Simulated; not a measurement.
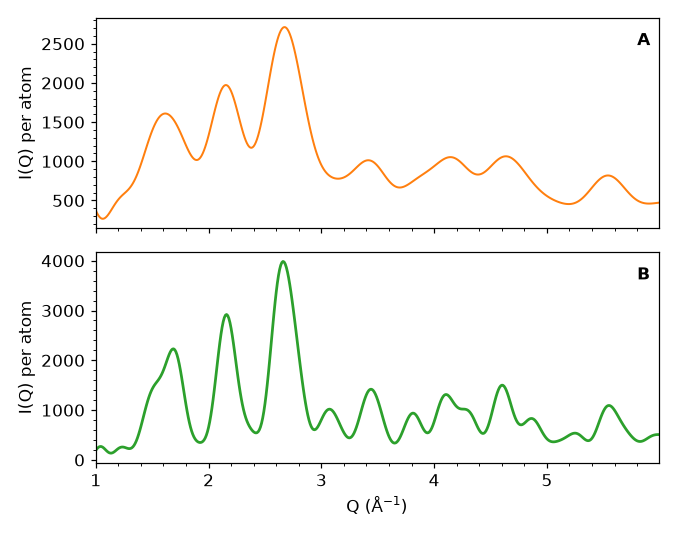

X-ray scattering of spheres cut from the crystal structure of SrCd2Sb2 (P-3m1, a = 4.775 Å, b = 4.775 Å, c = 8.188 Å, α = 90.00°, β = 90.00°, γ = 120.00°), calculated atom by atom with the Debye equation (B = 0.5 Å², no relaxation of the surface). It is based on coordinates from a relaxation with DFT, PAW plane waves, pbe, spin-orbit; the starting structure was generated, so it need not be a known form of this composition.

The spheres are 20 and 36 Å across. Which curve is which?

Answer. curve A: 20 Å (134 atoms); curve B: 36 Å (753 atoms). Peak widths go roughly as 2π/D, so the largest sphere has the sharpest peaks.

Index the main peaks of the largest sphere.

Answer. Q ≈ 1.69 Å⁻¹: 101/011; Q ≈ 2.16 Å⁻¹: 102; Q ≈ 2.66 Å⁻¹: 110 + 103/013; Q ≈ 3.07 Å⁻¹: 200 + 112 + 201/021; Q ≈ 3.44 Å⁻¹: 022 + 113; Q ≈ 3.81 Å⁻¹: 203/023.

Run time: the run behind this (5 atoms in its input) needed 3.6 min of wall time on 2 threads of Intel Xeon Platinum 8375C (Ice Lake), with a peak memory of 1.2 GiB. The host was shared with other jobs. The program was a development build.
